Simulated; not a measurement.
# Run report: Ge, geometry relaxation (part 1 of 2)

The run: geometry relaxation of Ge (P6₃/mmc, 2 atoms in the cell). Method and program: DFT, PBE, PAW with the program's default frozen-core files, scalar-relativistic, no spin polarisation.

The structure was built on a prototype by a generator; it need not be a known phase. Its volume is 0.91 times that of the source entry. It belongs to a series of runs on one base structure; here: hcp relaxed under pressure, PAW files.

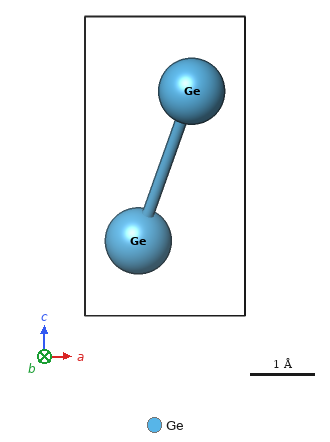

**Figure 1.** The starting structure (ball-and-stick view of the cell of the calculation, along the b axis). Near neighbours in the crystal (not all of them lie inside the picture): Ge has 12 Ge at 2.90 to 2.91 Å.

## Results in brief

| quantity | value |
| --- | --- |
| outcome | converged |
| space group (tolerance 0.01 Å) | P6₃/mmc (194) |
| electrons treated | 28 |
| free energy | −8589.2318 eV |
| Fermi energy | 12.244 eV |
| pressure | 8.20 GPa |
| final volume | 34.99 Å³ |
| largest force (length of the vector) at the end | under 0.001 eV/Å |
| final cell | a = 2.884 Å, b = 2.884 Å, c = 4.856 Å, α = 90.00°, β = 90.00°, γ = 120.00° |
| hardware | 1 thread of Intel Xeon (Sapphire Rapids), 64 GiB of memory available, shared host |
| wall time | 15 s |
| peak memory | 0.42 GiB |

## Remarks

The cell was relaxed to the target pressure of the input; what is minimised is then the enthalpy E + pV.

## Input
```yaml
crystal:
  lattice:
    - [2.9131423066, 0.0, 0.0]
    - [-1.4565711533, 2.5228552423, 0.0]
    - [0.0, 0.0, 4.7192905366]
  atoms:
    - { symbol: Ge, position: [0.3333333333, 0.6666666667, 0.25] }
    - { symbol: Ge, position: [0.6666666667, 0.3333333333, 0.75] }
kpoints:
  mp_grid: { grid: [15, 15, 8] }
scf:
  occupations: { method: fermi_dirac, width: 0.05 }
hamiltonian:
  xc: pbe
  pseudopotentials: { kind: paw }
output:
  forces: true
  stress: true
  eigenvalues: true
  write_density: true
  write_potential: true
  elf: true
  volumetric_format: npy
relax:
  f_tol: 0.005
  max_steps: 40
  cell: { p_target: 8.2, stress_tol: 0.03 }
```

Launch command:
```bash
dft run input.yaml --threads 1 --pin off --max-ram 3584MiB --backend cpu --events-out ev --progress --plain --runs-dir out
```

## Log
```
Engine: dft, x86_64-unknown-linux-gnu
Pseudopotentials: kind: paw
Pseudopotential: Ge, paw, valence charge 14, recommended cutoff 420 eV (normal), Ge.paw
Functional definition: PBE
  parameter kappa = 0.804
  parameter beta = 0.06672455060314922
  exchange = pbe_x(kappa = kappa, mu = beta*pi^2/3)
  correlation = pbe_c(beta = beta)
Crystal: 2 atoms, lattice volume = 34.684 Å³
Basis set: ecut = 420 eV, 687 PW (Γ), exchange–correlation on 40×40×64 points (8 copies of the dense FFT grid, shifted against one another)
Bands: 18, of which v1, the nominal top of the filled ones, is band 14 counted from 1 (13 counted from 0)
Symmetry: 24 space group operations
Space group: P63/mmc (ITA 194), of the structure as read, at distance tolerance 3.3e-5 Å
k-points: 135 of 1800
Non-local potential: Ge, projectors of the file, l = 0: 2, l = 1: 2, l = 2: 3, l = 3: 1
PAW form: soft (Blöchl's): semilocal exchange-correlation on the pseudo side does not see the compensation charge
PAW one-centre angular grid: Ge, 590 points (default); XC on 64 Gauss nodes
Initial density: superposition of atomic densities (neutral atoms: chi_scale 0, normalization atom), corrected by the library's trained network
Initial wavefunctions: pseudopotential atomic-orbital guess
Functional: x = pbe(κ = 0.804, μ = 0.2195149727645171), c = pbe(β = 0.06672455060314922)
SCF iter   1: F=—  HF=-8589.204600 eV  |F-HF|=—  |Δ(HF+E_count)|=         —  Δρ=1.97e-3  dr2=8.33e-4  ethr=1.77e-3  ⟨swp⟩=4.9  Hψ=9858  notcnv=0
preconditioner: auto → none  [metal: Δε(μ)=0.032 eV  Ē_g=23.421 eV  σ=0.050 eV  W_gap=0.16  n_scr=8 (ndim 8)  ℏωp=33.4 eV  f_vac=0.000  D(μ)=0.76/eV (n_scr^D=2)  sad-step TF]
SCF iter   2: F=—  HF=-8589.204591 eV  |F-HF|=—  |Δ(HF+E_count)|=   8.70e-6  Δρ=1.25e-3  dr2=3.90e-4  ethr=2.97e-6  ⟨swp⟩=2.0  Hψ=5387  notcnv=0
SCF iter   3: F=—  HF=-8589.204654 eV  |F-HF|=—  |Δ(HF+E_count)|=   6.25e-5  Δρ=4.07e-4  dr2=2.79e-5  ethr=1.39e-6  ⟨swp⟩=2.0  Hψ=4229  notcnv=0
SCF iter   4: F=—  HF=-8589.204704 eV  |F-HF|=—  |Δ(HF+E_count)|=   4.99e-5  Δρ=1.32e-4  dr2=2.53e-6  ethr=9.96e-8  ⟨swp⟩=2.0  Hψ=4262  notcnv=0
SCF iter   5: F=—  HF=-8589.204701 eV  |F-HF|=—  |Δ(HF+E_count)|=   2.97e-6  Δρ=2.80e-5  dr2=9.22e-8  ethr=9.02e-9  ⟨swp⟩=2.0  Hψ=4267  notcnv=0
SCF iter   6: F=-8589.204701 eV  HF=-8589.204701 eV  |F-HF|=9.50e-10  |Δ(HF+E_count)|=   8.09e-8  Δρ=1.55e-6  dr2=3.04e-10  ethr=3.29e-10  ⟨swp⟩=7.5  Hψ=14396  notcnv=0
SCF 1 converged in 6 iterations: F = -8589.204701 eV  dr2 = 3.04e-10
  greatest PAW one-centre occupation: 0.998 electrons in one spin orbital (limit 2), on the Ge atom at site 1 (counted from 0), in its partial waves of l = 2
relax step   1: F+E_penalty+E_count = -8589.20470055 eV  Δ(F+E_penalty+E_count) = +0.000e0 eV  max|allowed force component| = 3.701e-17 eV/Å  Δτ_max = 0.0000 Å  P = +8.853 GPa  Ω = 34.684 Å³  (6 SCF iters, dr2 threshold 1.00e-7 eV, accepted)
Crystal: 2 atoms, lattice volume = 35.072 Å³
Basis set: ecut = 420 eV, 701 PW (Γ), exchange–correlation on 40×40×64 points (8 copies of the dense FFT grid, shifted against one another)
Initial density: handed on by an earlier stage of this run
Initial wavefunctions: those handed on with the density
iter 1 solved again at ethr=2.73e-6 eV; its pass at ethr=3.10e-3 eV (dr2=7.64e-4 eV) is discarded
SCF iter   1: F=—  HF=-8589.236087 eV  |F-HF|=—  |Δ(HF+E_count)|=         —  Δρ=1.36e-3  dr2=8.02e-4  ethr=2.73e-6  ⟨swp⟩=1.9  Hψ=14622  notcnv=0
preconditioner: auto → Kerker (q_TF=auto, 2.628 Å⁻¹)  [metal: Δε(μ)=0.043 eV  Ē_g=23.378 eV  σ=0.050 eV  W_gap=0.20  n_scr=10 (ndim 8)  ℏωp=33.2 eV  f_vac=0.000  D(μ)=0.93/eV (n_scr^D=2)]
SCF iter   2: F=—  HF=-8589.235961 eV  |F-HF|=—  |Δ(HF+E_count)|=   1.26e-4  Δρ=9.25e-4  dr2=3.77e-4  ethr=2.73e-6  ⟨swp⟩=1.0  Hψ=2430  notcnv=0
SCF iter   3: F=—  HF=-8589.235850 eV  |F-HF|=—  |Δ(HF+E_count)|=   1.11e-4  Δρ=1.10e-4  dr2=2.56e-6  ethr=1.35e-6  ⟨swp⟩=1.9  Hψ=2808  notcnv=0
SCF iter   4: F=—  HF=-8589.235885 eV  |F-HF|=—  |Δ(HF+E_count)|=   3.56e-5  Δρ=4.65e-5  dr2=2.94e-7  ethr=7.14e-10  ⟨swp⟩=9.5  Hψ=20969  notcnv=0
SCF iter   5: F=-8589.235885 eV  HF=-8589.235885 eV  |F-HF|=1.94e-8  |Δ(HF+E_count)|=   2.82e-7  Δρ=1.25e-5  dr2=2.77e-8  ethr=7.14e-10  ⟨swp⟩=8.4  Hψ=16424  notcnv=0
SCF 2 converged in 5 iterations: F = -8589.235885 eV  dr2 = 2.77e-8
relax step   2: F+E_penalty+E_count = -8589.23588548 eV  Δ(F+E_penalty+E_count) = -3.118e-2 eV  max|allowed force component| = 1.180e-16 eV/Å  Δτ_max = 0.0000 Å  P = +7.957 GPa  Ω = 35.072 Å³  energy of the carried Pulay correction = -9.003e-5 eV  (5 SCF iters, dr2 threshold 2.00e-7 eV, accepted)
Crystal: 2 atoms, lattice volume = 34.930 Å³
iter 1 solved again at ethr=5.09e-8 eV; its pass at ethr=3.10e-3 eV (dr2=1.43e-5 eV) is discarded
SCF iter   1: F=—  HF=-8589.228665 eV  |F-HF|=—  |Δ(HF+E_count)|=         —  Δρ=1.37e-4  dr2=6.67e-6  ethr=5.09e-8  ⟨swp⟩=2.9  Hψ=14020  notcnv=0
preconditioner: auto → Kerker (q_TF=auto, 2.630 Å⁻¹)  [metal: Δε(μ)=0.025 eV  Ē_g=23.389 eV  σ=0.050 eV  W_gap=0.12  n_scr=10 (ndim 8)  ℏωp=33.2 eV  f_vac=0.000  D(μ)=0.96/eV (n_scr^D=2)]
SCF iter   2: F=—  HF=-8589.228700 eV  |F-HF|=—  |Δ(HF+E_count)|=   3.54e-5  Δρ=9.23e-5  dr2=3.07e-6  ethr=2.38e-8  ⟨swp⟩=1.0  Hψ=2430  notcnv=0
SCF iter   3: F=-8589.228700 eV  HF=-8589.228700 eV  |F-HF|=5.57e-8  |Δ(HF+E_count)|=   3.67e-7  Δρ=1.35e-5  dr2=3.55e-8  ethr=7.14e-10  ⟨swp⟩=5.9  Hψ=14495  notcnv=0
SCF 3 converged in 3 iterations: F = -8589.228700 eV  dr2 = 3.55e-8
relax step   3: F+E_penalty+E_count = -8589.22869999 eV  Δ(F+E_penalty+E_count) = +7.185e-3 eV  max|allowed force component| = 4.626e-17 eV/Å  Δτ_max = 0.0000 Å  P = +8.370 GPa  Ω = 34.930 Å³  energy of the carried Pulay correction = -5.343e-5 eV  (3 SCF iters, dr2 threshold 2.00e-7 eV, accepted)
Crystal: 2 atoms, lattice volume = 34.989 Å³
iter 1 solved again at ethr=7.23e-9 eV; its pass at ethr=3.10e-3 eV (dr2=2.03e-6 eV) is discarded
SCF iter   1: F=—  HF=-8589.231686 eV  |F-HF|=—  |Δ(HF+E_count)|=         —  Δρ=5.01e-5  dr2=6.53e-7  ethr=7.23e-9  ⟨swp⟩=2.7  Hψ=13749  notcnv=0
preconditioner: auto → Kerker (q_TF=auto, 2.629 Å⁻¹)  [metal: Δε(μ)=0.020 eV  Ē_g=23.383 eV  σ=0.050 eV  W_gap=0.10  n_scr=10 (ndim 8)  ℏωp=33.2 eV  f_vac=0.000  D(μ)=0.95/eV (n_scr^D=2)]
SCF iter   2: F=—  HF=-8589.231722 eV  |F-HF|=—  |Δ(HF+E_count)|=   3.61e-5  Δρ=3.08e-5  dr2=2.88e-7  ethr=2.33e-9  ⟨swp⟩=2.0  Hψ=4232  notcnv=0
SCF iter   3: F=-8589.231722 eV  HF=-8589.231722 eV  |F-HF|=3.17e-8  |Δ(HF+E_count)|=   5.00e-9  Δρ=7.76e-6  dr2=1.41e-8  ethr=3.68e-10  ⟨swp⟩=5.0  Hψ=14828  notcnv=0
SCF 4 converged in 3 iterations: F = -8589.231722 eV  dr2 = 1.41e-8
relax step   4: F+E_penalty+E_count = -8589.23172241 eV  Δ(F+E_penalty+E_count) = -3.022e-3 eV  max|allowed force component| = 1.203e-16 eV/Å  Δτ_max = 0.0000 Å  P = +8.199 GPa  Ω = 34.989 Å³  energy of the carried Pulay correction = -6.852e-5 eV  (3 SCF iters, dr2 threshold 1.03e-7 eV, accepted)
Basis set: ecut = 420 eV, 701 PW (Γ), exchange–correlation on 40×40×72 points (8 copies of the dense FFT grid, shifted against one another)
Initial wavefunctions: pseudopotential atomic-orbital guess (no wavefunctions were taken with the density)
iter 1 solved again at ethr=6.02e-8 eV; its pass at ethr=3.10e-3 eV (dr2=1.69e-5 eV) is discarded
SCF iter   1: F=—  HF=-8589.230196 eV  |F-HF|=—  |Δ(HF+E_count)|=         —  Δρ=1.12e-3  dr2=9.27e-6  ethr=6.02e-8  ⟨swp⟩=3.0  Hψ=16034  notcnv=0
preconditioner: auto → Kerker (q_TF=auto, 2.629 Å⁻¹)  [metal: Δε(μ)=0.020 eV  Ē_g=23.382 eV  σ=0.050 eV  W_gap=0.10  n_scr=10 (ndim 8)  ℏωp=33.2 eV  f_vac=0.000  D(μ)=0.95/eV (n_scr^D=2)]
SCF iter   2: F=—  HF=-8589.231417 eV  |F-HF|=—  |Δ(HF+E_count)|=   1.22e-3  Δρ=5.68e-4  dr2=2.39e-6  ethr=3.31e-8  ⟨swp⟩=1.0  Hψ=2430  notcnv=0
SCF iter   3: F=—  HF=-8589.231821 eV  |F-HF|=—  |Δ(HF+E_count)|=   4.03e-4  Δρ=4.32e-6  dr2=2.40e-9  ethr=8.54e-9  ⟨swp⟩=1.0  Hψ=2430  notcnv=0
SCF iter   4: F=—  HF=-8589.231821 eV  |F-HF|=—  |Δ(HF+E_count)|=   7.43e-9  Δρ=1.44e-6  dr2=5.90e-10  ethr=8.57e-12  ⟨swp⟩=2.0  Hψ=4319  notcnv=0
SCF iter   5: F=—  HF=-8589.231821 eV  |F-HF|=—  |Δ(HF+E_count)|=  1.82e-10  Δρ=7.39e-7  dr2=1.98e-10  ethr=2.11e-12  ⟨swp⟩=2.0  Hψ=3780  notcnv=0
SCF iter   6: F=—  HF=-8589.231821 eV  |F-HF|=—  |Δ(HF+E_count)|=  2.18e-11  Δρ=1.87e-7  dr2=1.30e-11  ethr=1.00e-12  ⟨swp⟩=1.2  Hψ=2569  notcnv=0
SCF iter   7: F=-8589.231821 eV  HF=-8589.231821 eV  |F-HF|=1.82e-12  |Δ(HF+E_count)|=  1.82e-12  Δρ=3.45e-8  dr2=4.06e-13  ethr=1.00e-12  ⟨swp⟩=4.7  Hψ=8884  notcnv=0
SCF 5 converged in 7 iterations: F = -8589.231821 eV  dr2 = 4.06e-13
relax step   5: F+E_penalty+E_count = -8589.23182076 eV  Δ(F+E_penalty+E_count) = -9.835e-5 eV  max|allowed force component| = 1.249e-16 eV/Å  Δτ_max = 0.0000 Å  P = +8.204 GPa  Ω = 34.989 Å³  stress off target by 1.45e-2 GPa  SCF on the basis re-selected at this cell (its energy is not comparable with the rows above)  (7 SCF iters)
```

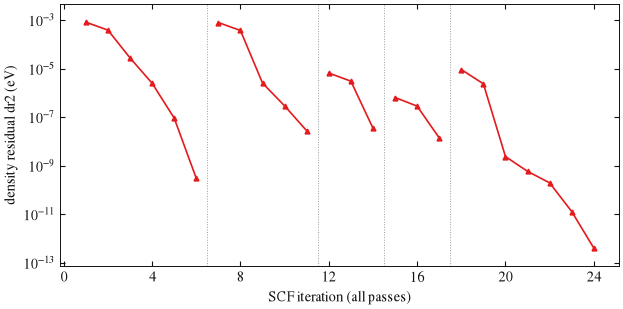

**Figure 2.** Convergence of the self-consistent field: density residual dr2 against the SCF iteration. The dotted lines part the SCF passes of the relaxation: geometry steps, rejected trials and re-solves on a re-selected basis. The 5 passes take 3 to 7 iterations each, 24 in all.

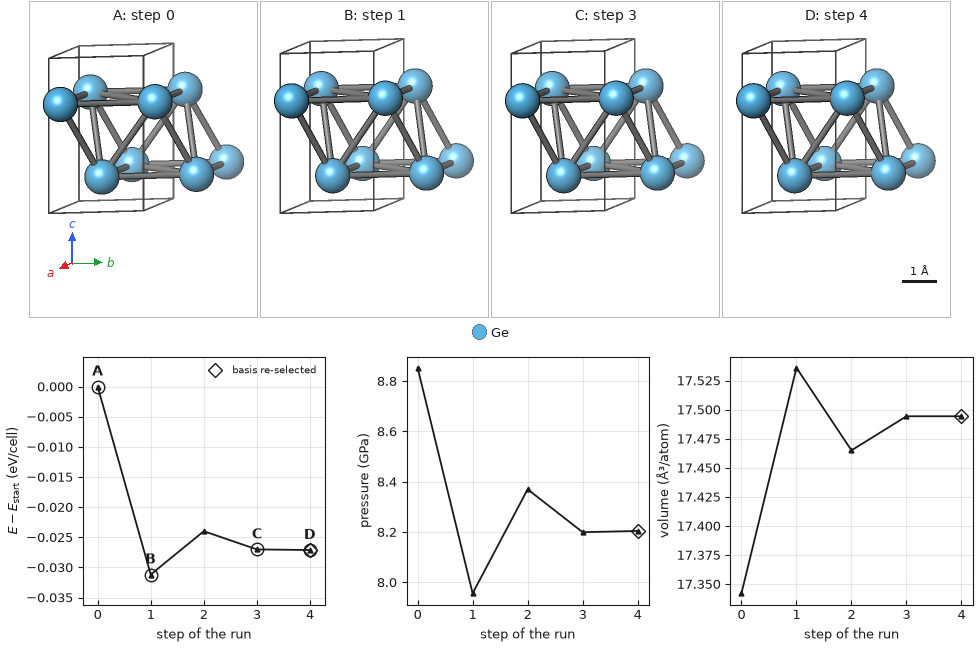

**Figure 3.** Frames of the relaxation (ball-and-stick view of the cell of the calculation, repeated 2 × 2 × 1, seen slightly off an axis) above the curves, on which the letters mark them (the first geometry is step 0 here and step 1 in the log).
